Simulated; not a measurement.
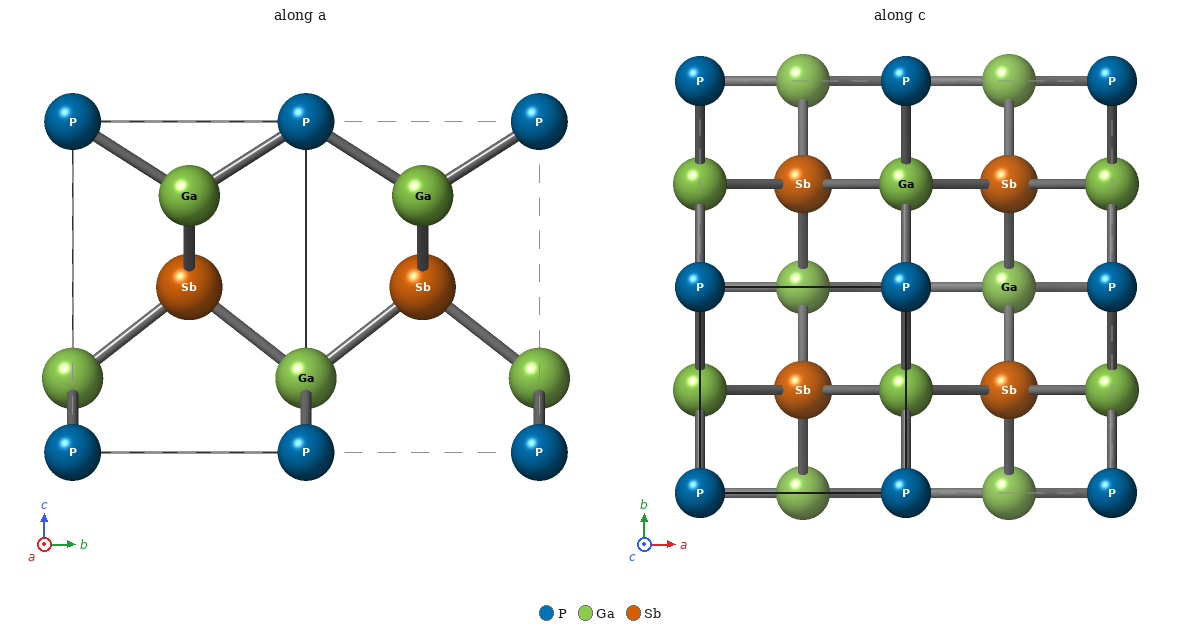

Ball-and-stick drawing of the structure, looking along the a axis and along the c axis. One conventional unit cell is drawn solid; the view covers 2×2×1 cells.

Ga2SbP, space group P-4m2 (No. 115), a = 4.09 Å, b = 4.09 Å, c = 5.80 Å, α = 90.00°, β = 90.00°, γ = 90.00°.

The calculation: unnamed code, difference of finished runs, DFT, PBE, plane waves, PAW, with a kinetic-energy cutoff of 420 eV.

Question: How large a gap does the method give, if there is one?

Answer: A semiconductor at this level, with a gap of 0.14 eV.

The cell started as a structure type filled with these elements by a generator (whether the compound takes this form wasn't checked). Earlier steps of the study may have refined or changed the cell and positions. The program was used for an electronic-structure calculation on it.
